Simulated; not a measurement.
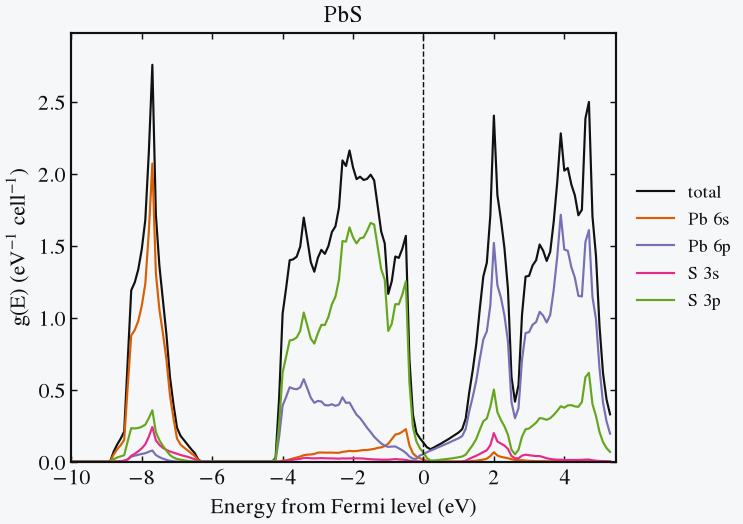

Density of states of PbS, space group P-6m2 (No. 187), 2 atoms in the cell. Level of theory: DFT PBE, scalar-relativistic, plane waves, PAW, no spin polarisation, 18×18×14 k mesh, 420 eV cutoff, Gaussian smearing of 0.1 eV. Energies are counted from the Fermi level. The partial curves are projected on Löwdin-orthogonalised atomic shells.

It is a metal. The density of states at the Fermi level isn't well fixed here: it changes fast, and within 0.3 eV it runs from 0.087 to 0.33 per eV and cell. By projected weight, the states within 0.3 eV of the Fermi level are S 3p (55 %), Pb 6p (30 %) and Pb 6s (15 %).

The structure is an invented one, so it need not be a known or stable phase. Spin-orbit coupling is left out, which matters for Pb.

The PBE single point behind this (2 atoms in its input) took 62 s (wall time) on one thread of Arm Neoverse V2, with a peak memory of 0.54 GiB. The host was shared, so the time is rough. The program was a development build.
